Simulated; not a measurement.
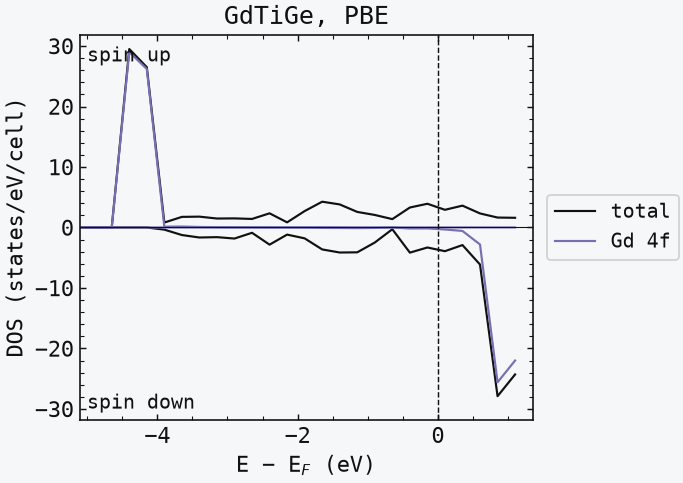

Simulated data, not a measurement (program: the program).

Density of states. Energies are counted from the Fermi level. The partial curves are projected on Löwdin-orthogonalised atomic shells. Spin-down states are drawn negative.

Input of the run:

```
crystal:
  lattice:
    - [-0.007757, 4.092101, 0.003631]
    - [4.100858, -0.007757, -0.018942]
    - [2.082503, 2.035281, -7.801905]
  atoms:
    - { symbol: Gd, position: [0.335424, 0.309171, 0.335217] }
    - { symbol: Gd, position: [0.716305, 0.689056, 0.648554] }
    - { symbol: Ge, position: [0.159467, 0.179225, 0.725177] }
    - { symbol: Ge, position: [0.828526, 0.881768, 0.253824] }
    - { symbol: Ti, position: [0.514868, 0.986916, 0.000639] }
    - { symbol: Ti, position: [0.990698, 0.512097, 0.023822] }
kpoints:
  mp_grid: { grid: [5, 5, 3], shift: [0.5, 0.5, 0.0] }
magnetization:
  spin_polarized: true
scf:
  occupations: { method: methfessel_paxton, width: 0.1755 }
  lower_state_search: "off"
  max_iter: 200
hamiltonian:
  pseudopotentials: { kind: paw }
  xc: pbe
basis:
  ecutwfc: 420
  fft_grid_basis: typed
output:
  forces: true
  stress: true
  eigenvalues: true
  bader: true
  populations: true
  elf: true
  write_potential: true
  volumetric_format: npy
  dos:
    e_range: [-12, 8]
    de: 0.05
    projected: { site_lists: { Gd: [Gd], Ge: [Ge], Ti: [Ti] } }
checkpoint:
  read: saved_state
```

**Metal or insulator, and how many states lie at the Fermi level?**

It is a metal. The density of states at the Fermi level is about 7 per eV and cell (mean within 0.25 eV), or 1.2 per atom.

**Is the cell magnetic? Give the net moment.**

The two spin channels differ: the cell has a net moment of 14.1 μB, with spin up in the majority.

This magnetic state lies 15 meV an atom above the lowest one found. The atoms aren't at rest in this cell (largest force 1.8 eV/Å), so the relaxed material can differ. Spin-orbit coupling is left out, which matters for Gd.

Run time: the run behind this (6 atoms in its input) took 3.8 min on one thread (processor not recorded). The program was a development build.
